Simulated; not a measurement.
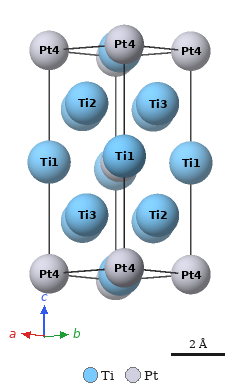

Crystalline Ti$_{3}$Pt (built on the TiAl3 (D0 type), before the relaxation. The picture is a spheres-only view of the conventional cell (2 times the calculation's cell), seen from a free direction. Lengths and directions refer to the drawn axes.

Case: TiAl3 (D0_22) type (I4/mmm, No. 139).

All numbers below come from DFT PBE, scalar-relativistic, plane waves, PAW.

Input
```yaml
crystal:
  lattice:
    - [-1.9259476087, 1.9259476087, 4.3021167362]
    - [1.9259476087, -1.9259476087, 4.3021167362]
    - [1.9259476087, 1.9259476087, -4.3021167362]
  atoms:
    - { symbol: Ti, position: [0.5, 0.5, 0.0] }
    - { symbol: Ti, position: [0.25, 0.75, 0.5] }
    - { symbol: Ti, position: [0.75, 0.25, 0.5] }
    - { symbol: Pt, position: [0.0, 0.0, 0.0] }
basis:
  ecutwfc: 420
kpoints:
  mp_grid: { grid: [16, 16, 16] }
hamiltonian:
  xc: pbe
scf:
  occupations: { method: gaussian, width: 0.1 }
output:
  forces: true
  stress: true
  eigenvalues: true
  write_density: true
  write_potential: true
  elf: true
  volumetric_format: npy
relax:
  adjacent_minimum: "off"
  f_tol: 0.01
  max_steps: 80
  cell: { stress_tol: 0.05 }
```

Run as
```bash
dft run input.yaml --threads 1 --pin off --max-ram 2560MiB --backend cpu --events-out ev --progress --plain --runs-dir out
```

> What does the optimiser find from here?

No atom moves by more than 0.005 Å relative to the cell. Cell: a = b 3.852 → 3.814 Å (−1.0 %), c 8.604 → 8.957 Å (+4.1 %). Volume +2.1 %. Among the contacts that change: Ti2–Pt4 2.887 → 2.941 Å, Ti1–Ti2 2.887 → 2.941 Å, Ti1–Pt4 2.724 → 2.697 Å, Ti2–Ti3 2.724 → 2.697 Å. The space group stays I4/mmm (No. 139). The energy falls by 11.4 meV per atom in 5 accepted moves (6 points after the start). All forces vanish by symmetry, so only the cell relaxes. The pressure goes from 3.37 to 0.01 GPa. The SCF was repeated once at an unchanged geometry on a basis and grid sized afresh for the cell, which shifted the energy by 0.1 meV per atom at most. The run took 5.3 min on 1 thread of Arm Neoverse V1, with other jobs on the host, peak memory 0.81 GiB.

History of the run:

| step | E − E(0), meV/atom | pressure, GPa | volume, Å³/atom | note |
| --- | --- | --- | --- | --- |
| 0 | 0.00 | 3.37 | 15.958 |  |
| 1 | -3.47 | -4.49 | 16.821 |  |
| 2 | -10.09 | -1.08 | 16.411 |  |
| 3 | -10.99 | -0.23 | 16.315 |  |
| 4 | -11.30 | 0.04 | 16.285 |  |
| 5 | -11.30 | 0.00 | 16.290 |  |
| 6 | -11.38 | 0.01 | 16.290 | same geometry, new basis |

The structure at the end:

```xyz
4
Lattice="-1.9072 1.9072 4.4785 1.9072 -1.9072 4.4785 1.9072 1.9072 -4.4785" Properties=species:S:1:pos:R:3 pbc="T T T"
Ti    1.9072    1.9072    0.0000
Ti    1.9072    0.0000    2.2393
Ti    0.0000    1.9072    2.2393
Pt    1.9072    1.9072    4.4785
```

After the run, drawn alike:

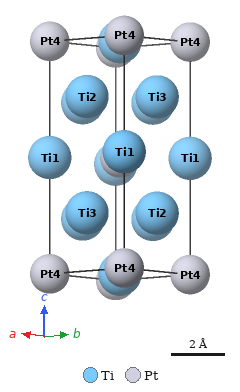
